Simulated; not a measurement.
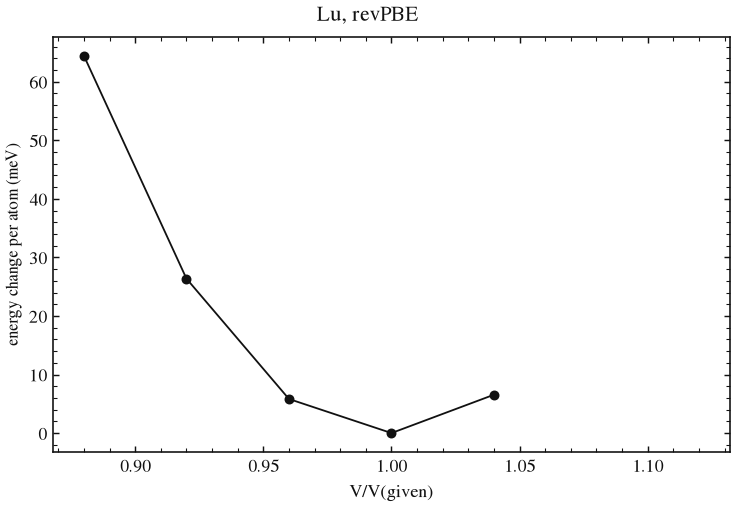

The figure shows the energy change per atom against V/V(given) for Lu, space group Im-3m (No. 229).

Cell as given: a = 3.418 Å, b = 3.418 Å, c = 3.418 Å, α = 109.47°, β = 109.47°, γ = 109.47°; 1 atom.

Computed with an electronic-structure code: plane-wave DFT, scalar-relativistic PAW made under PBE with cores redone for the functional, no dispersion; the given relaxed cell is scaled uniformly, energy at zero smearing counts from the unscaled cell, pressure at the given Fermi-Dirac smearing is positive in compression. Level: revPBE, no spin polarisation.

| setting | value |
| --- | --- |
| wave cutoff | 420 eV |
| smearing width | 0.1 eV |
| k mesh | 13×13×13 |

V(given) is 30.75 Å³/atom.

The points at V/V(given) 1.08 and 1.12 are left out of the plot. What values does the calculation give there?

```tsv
V/V(given)	energy change per atom (meV)
1.08	23.50
1.12	49.31
```

Time and hardware: 7 timed runs behind this (revPBE equation of state) needed 1.6 to 2.3 s of wall time each (median 1.7 s), on 2 threads of Arm Neoverse V1. The hosts were shared, and the program was a development build.
